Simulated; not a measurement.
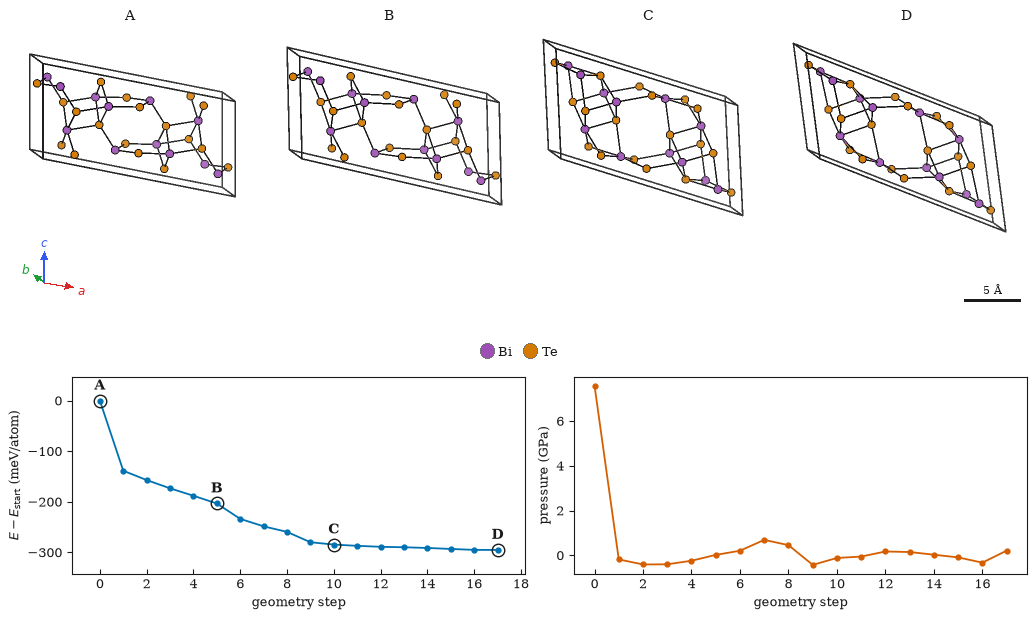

Frames of a relaxation of crystalline Bi$_{2}$Te$_{3}$ (built on the Ga2O3-12 type type), marked on the history of the run. Style: ball-and-stick. Shown: the conventional cell (2 times the calculation's cell), slightly off an axis. Lengths and directions refer to the drawn axes.

All numbers below come from an electronic-structure code, DFT, PBEsol, plane waves, PAW. Set-up: plane-wave cutoff 420 eV; k-point mesh 6 × 6 × 4; occupations fermi dirac; smearing width 0.03 eV; no spin polarisation; cell and atoms relaxed; force threshold 0.01 eV/Å; at most 120 steps.

### What happens along the run?

The run was cut off at its time limit before it had confirmed the relaxation, so the last structure need not be the relaxed one. The largest moves relative to the cell, 1.27 Å, are those of Te atoms. Largest moves by element: Te 1.27 Å, Bi 0.67 Å. The volume changes by −1.1 %, with a 18.535 → 18.989 Å (+2.4 %), b 4.600 → 4.448 Å (−3.3 %), c 8.780 → 9.943 Å (+13.2 %), β 103.8° → 121.1°. Some distances before and after: Bi–Te 4.980 → 3.246 Å, Bi–Te 5.156 → 3.589 Å, Bi–Te 2.825 → 3.619 Å, Bi–Te 2.930 → 3.293 Å. New bonds form, among them: Bi–Te (4.98 → 3.25 Å). Among the angles between lasting bonds that change: Te–Bi–Te 94.5° → 118.2°, Te–Bi–Te 107.0° → 88.2°, Te–Bi–Te 91.9° → 73.3°. The space group stays C2/m (No. 12). Over 17 geometry steps the energy falls by 295 meV per atom. Largest force component: 0.85 eV/Å at the start, 0.24 eV/Å at the end. The pressure goes from 7.58 to 0.21 GPa. The run took 5.7 min on 4 threads of Arm Neoverse V2, on a shared host, peak memory 1.7 GiB. From step 0 to 5: Te atoms move most (0.96 Å), volume +6.0 %, energy −203 meV per atom. From step 5 to 10: Te atoms move most (0.87 Å), volume −2.9 %, energy −81.2 meV per atom. From step 10 to 17: Te atoms move most (0.30 Å), volume −4.0 %, energy −10.6 meV per atom.
